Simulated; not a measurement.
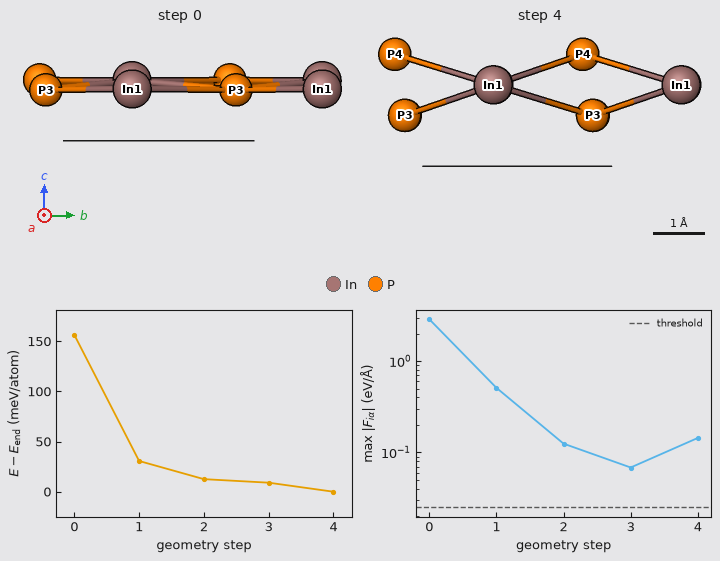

First and last geometry of a relaxation of a free-standing layer of InP (a generated structure, set up in P1) (coarse preliminary run), with the history of the run. A ball-and-stick model of the cell of the calculation, outlined in the plane, without the vacuum, seen along the a axis.

Level of theory: DFT PBE, scalar-relativistic, plane waves, PAW. Set-up: plane-wave cutoff 420 eV; k-point mesh 4 × 6 × 1; occupations gaussian; smearing width 0.2 eV; no spin polarisation; cell and atoms relaxed; force threshold 0.025 eV/Å; at most 60 steps.

What do the curves and the structures tell?

The run failed before the relaxation converged. After 4 geometry steps the energy has fallen by 156 meV per atom. Largest force component: 2.9 eV/Å at the start, 0.14 eV/Å at the end. The largest moves relative to the cell and the layer's centre, 0.51 Å, are those of P atoms. Largest moves by element: P 0.51 Å, In 0.24 Å. In the plane the drawn cell goes a 7.433 → 7.217 Å (−2.9 %), b 3.742 → 3.699 Å (−1.2 %). Near-neighbour distances that change, for instance: In–P 2.290 → 2.572 Å, In–P 2.812 → 2.573 Å, In–P 2.795 → 2.597 Å, In–P 2.598 → 2.742 Å. Bond angles that change, for instance: In–P–In 175.9° → 153.5°, In–P–In 174.9° → 153.4°, In–P–In 175.2° → 153.8°. Cost: 110 s on 1 thread of Intel(R) Xeon(R) Processor @ 2.70GHz, with other jobs on the host, peak memory 0.69 GiB.

```json
{"step": "0", "E − E(0), meV/atom": "0.00", "largest force component, eV/Å": "2.8843"}
{"step": "1", "E − E(0), meV/atom": "-125.79", "largest force component, eV/Å": "0.5112"}
{"step": "2", "E − E(0), meV/atom": "-143.90", "largest force component, eV/Å": "0.1249"}
{"step": "3", "E − E(0), meV/atom": "-147.44", "largest force component, eV/Å": "0.0684"}
{"step": "4", "E − E(0), meV/atom": "-156.46", "largest force component, eV/Å": "0.1442"}
```
